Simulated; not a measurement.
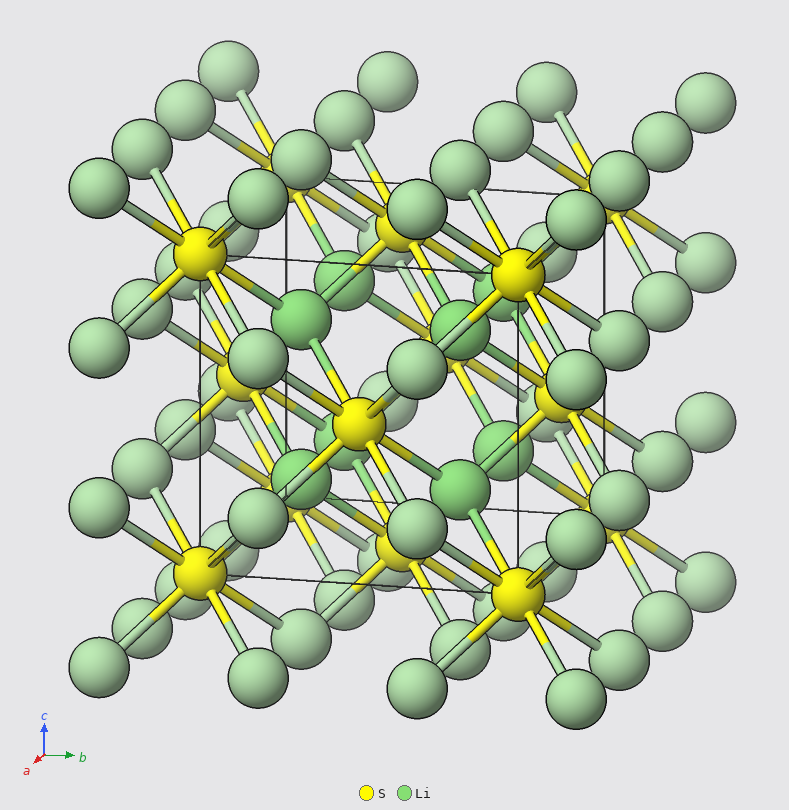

Crystal structure, ball-and-stick style, seen slightly off an axis. The edges of the conventional unit cell are marked. Atoms just outside the outline that bond to atoms inside are added, in fainter colours.

Li2S, antifluorite, space group Fm-3m (No. 225), a = 5.918 Å, b = 5.918 Å, c = 5.918 Å, α = 90.00°, β = 90.00°, γ = 90.00°. Origin of the cell: a structure type filled with these elements by a generator (whether the compound takes this form wasn't checked). The cell was then strained or its atoms displaced on purpose. A calculation with the program used it as input.

This one geometry was computed with an electronic-structure code (DFT, plane waves, PAW) at three levels of theory: r2SCAN, PBE and HSE06. It was relaxed with r2SCAN and then strained.

**How does the band gap change with the level of theory?**

PBE: a gap of 3.44 eV, indirect; r2SCAN: a gap of 3.92 eV, indirect; HSE06: a gap of 4.38 eV, indirect.

**Collect the results in a table.**

| level | cutoff (eV) | k-mesh of the run's cell | gap (eV) | pressure (GPa) |
| --- | --- | --- | --- | --- |
| r2SCAN | 500 | 8×8×8 | 3.92 | -4.0 |
| PBE | 420 | 8×8×8 | 3.44 | -3.6 |
| HSE06 | 420 | 6×6×6 | 4.38 | -4.3 |

Gaps are taken on the k-mesh, the band path or extra points of each run.

Wall-clock times with 3 atoms in the input: PBE single point, 0.83 s; r2SCAN single point, 2.2 s; HSE06 single point, 48 s. They ran on 2 threads of Arm Neoverse V1. The times give a sense of scale, and aren't a controlled comparison. The hosts were shared, so the times are rough. The program was a development build.
